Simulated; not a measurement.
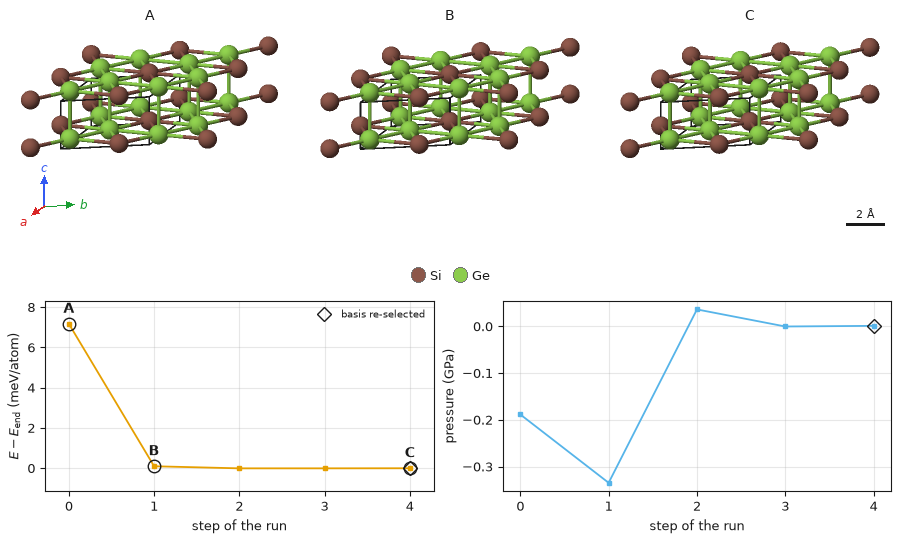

Frames of a relaxation of crystalline SiGe2 (a generated structure, set up in P6/mmm), marked on the history of the run. The picture is a ball-and-stick view of the cell of the calculation, repeated 2 × 2 × 2 with one cell outlined, seen slightly off an axis.

Theory: DFT PBE, scalar-relativistic, plane waves, PAW. Settings: plane-wave cutoff 420 eV; k-point mesh 12 × 12 × 18; occupations gaussian; smearing width 0.1 eV; no spin polarisation; cell and atoms relaxed; force threshold 0.01 eV/Å; at most 80 steps.

**What happens along the run?**

No atom moves by more than 0.005 Å relative to the cell. The drawn cell changes as follows: a = b 4.838 → 4.877 Å (+0.8 %), c 2.665 → 2.609 Å (−2.1 %); the volume changes by −0.5 %. Some distances before and after: Ge–Ge 2.665 → 2.609 Å, Ge–Ge 2.793 → 2.816 Å, Ge–Si 2.793 → 2.816 Å. The space group stays P6/mmm (No. 191). The energy falls by 7.2 meV per atom in 3 accepted moves (4 points after the start). All forces vanish by symmetry, so only the cell relaxes. Pressure: −0.19 GPa at the start and 0.00 GPa at the end. At 1 point the geometry stayed and the basis and grid were re-selected for the new cell (energy shift of less than 0.05 meV per atom at most each time). Energy changes below include the shifts from bases selected anew. From step 0 to 1: energy −7.1 meV per atom. From step 1 to 4: volume −0.5 %, energy −0.1 meV per atom.

```json
{"step": "0", "E − E(0), meV/atom": "0.00", "pressure, GPa": "-0.19", "volume, Å³/atom": "18.007", "note": ""}
{"step": "1", "E − E(0), meV/atom": "-7.07", "pressure, GPa": "-0.33", "volume, Å³/atom": "18.002", "note": ""}
{"step": "2", "E − E(0), meV/atom": "-7.18", "pressure, GPa": "0.04", "volume, Å³/atom": "17.909", "note": ""}
{"step": "3", "E − E(0), meV/atom": "-7.18", "pressure, GPa": "0.00", "volume, Å³/atom": "17.918", "note": ""}
{"step": "4", "E − E(0), meV/atom": "-7.17", "pressure, GPa": "0.00", "volume, Å³/atom": "17.918", "note": "same geometry, new basis"}
```

The PBE cell relaxation behind this (3 atoms in its input) took 69 s (wall time) on one thread of Arm Neoverse V1, with a peak memory of 0.49 GiB. The command was `dft run input.yaml --threads 1 --pin off --max-ram 2560MiB --backend cpu --events-out ev --progress --plain --runs-dir out`. The host was shared, and the program was a development build.
